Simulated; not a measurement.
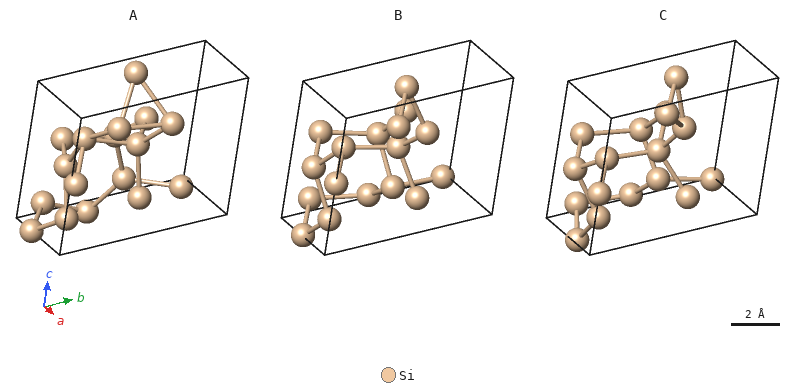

Molecular dynamics of Si with an interstitial Si (17 atoms in the cell), 380 fs long. 3 frames in shuffled order; frame B is the first. A ball-and-stick model of the reduced simulation cell, seen slightly off an axis. Atoms are followed out of the cell. Bonds to atoms that aren't drawn are left out. Lengths and directions refer to the drawn axes.

Method: DFT PBEsol, scalar-relativistic, plane waves, PAW. Settings: plane-wave cutoff 420 eV; k-point mesh 2 × 2 × 2; Fermi-Dirac smearing 0.05 eV; Nosé-Hoover thermostat (NVT); set temperature 900 K; time step 2 fs; thermostat time 100.0 fs.

Q: Put the frames in order of time.

A: B, C, A, at 0 fs, 210 fs, 380 fs; the root-mean-square distance from the start grows as 0.00, 0.41, 0.81 Å. In the second half of the run the atoms are, in the root-mean-square, this far from where they began (common drift taken out): Si 0.61 Å. Against the typical shortest distance between atoms in the first frame, about 2.3 Å these are large excursions, but over 380 fs one can't yet tell strong vibration from the start of diffusion. 1 of the 17 free atoms end more than three quarters of that spacing from the start. Bond changes: 5 Si–Si bonds form between 106 fs and 346 fs; 4 Si–Si bonds break between 128 fs and 296 fs.

Limits of the set-up: the k-point mesh may be coarse for a cell with partly filled bands; the periodic images lie only 7.7 Å apart, so the values are limited by the cell's size.

PAW datasets: the set soft_1.

The PBEsol dynamics run behind this (17 atoms in its input) took 17 min of wall time on one thread of Arm Neoverse V1, with a peak memory of 0.54 GiB. Command: `dft run input.yaml --threads 1 --pin off --max-ram 3072MiB --backend cpu --events-out ev --progress --plain --runs-dir out`. The host was shared with other jobs. The program was a development build.
